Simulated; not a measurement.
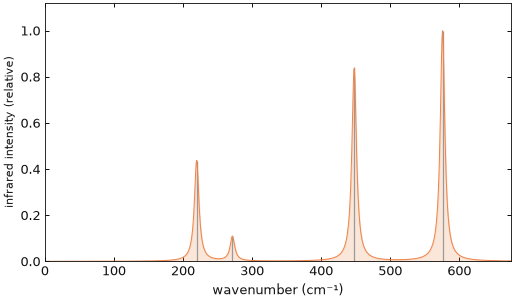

The figure shows the infrared spectrum of the zone-centre phonons for SnO₂, space group P4_2/mnm (No. 136) (cell built by us, not taken from a database). Lines are broadened by Lorentzians of 8 cm⁻¹ full width; the spectrum is scaled to its strongest line. These are zero-field (TO) frequencies; inactive modes don't show.

The given structure:
```cif
data_structure
_symmetry_space_group_name_H-M 'P 1'
_symmetry_Int_Tables_number 1
_cell_length_a 4.7691
_cell_length_b 4.7691
_cell_length_c 3.2120
_cell_angle_alpha 90.000
_cell_angle_beta 90.000
_cell_angle_gamma 90.000
_cell_volume 73.05
loop_
_atom_site_label
_atom_site_type_symbol
_atom_site_fract_x
_atom_site_fract_y
_atom_site_fract_z
_atom_site_occupancy
Sn1 Sn 0.00000 0.00000 0.00000 1
Sn2 Sn 0.50000 0.50000 0.50000 1
O1 O 0.30628 0.30628 0.00000 1
O2 O 0.19372 0.80628 0.50000 1
O3 O 0.80628 0.19372 0.50000 1
O4 O 0.69372 0.69372 0.00000 1
```

Calculation: perturbation theory at the zone centre of a relaxed insulator, optical modes (intensities summed over a level), dielectric tensors and Born charges, a negative frequency is imaginary, spin-unpolarised plane waves. Level: PBEsol.

- periodic directions: 3
- potentials: PAW
- wave cutoff: 420 eV
- k mesh: 4×4×6

Question: Which are the strongest infrared lines?

Answer: The strongest infrared line is at 575.7 cm⁻¹, followed by 447.8 (84 % of it), 219.8 (44 % of it) and 271.5 (11 % of it).

Note: response not fully shown to be converged on the k mesh.

The computed values:

```csv
frequency (cm⁻¹),degeneracy,infrared ((debye/Å)²/amu)
103.5,1,0
143.3,1,0
219.8,2,19.7
271.5,2,4.82
342.0,1,0
447.8,1,37.9
453.9,2,0
545.1,1,0
575.7,2,45.1
607.8,1,0
733.0,1,0
```

Run time: the PBEsol phonon run behind this took 47 s on 4 threads of Arm Neoverse V1, with a peak memory of 0.86 GiB. The command was `dft run input.yaml --threads 4 --pin off --max-ram 7372MiB --backend cpu --events-out ev --progress --plain --runs-dir out`. The host was shared, and the program was a development build.
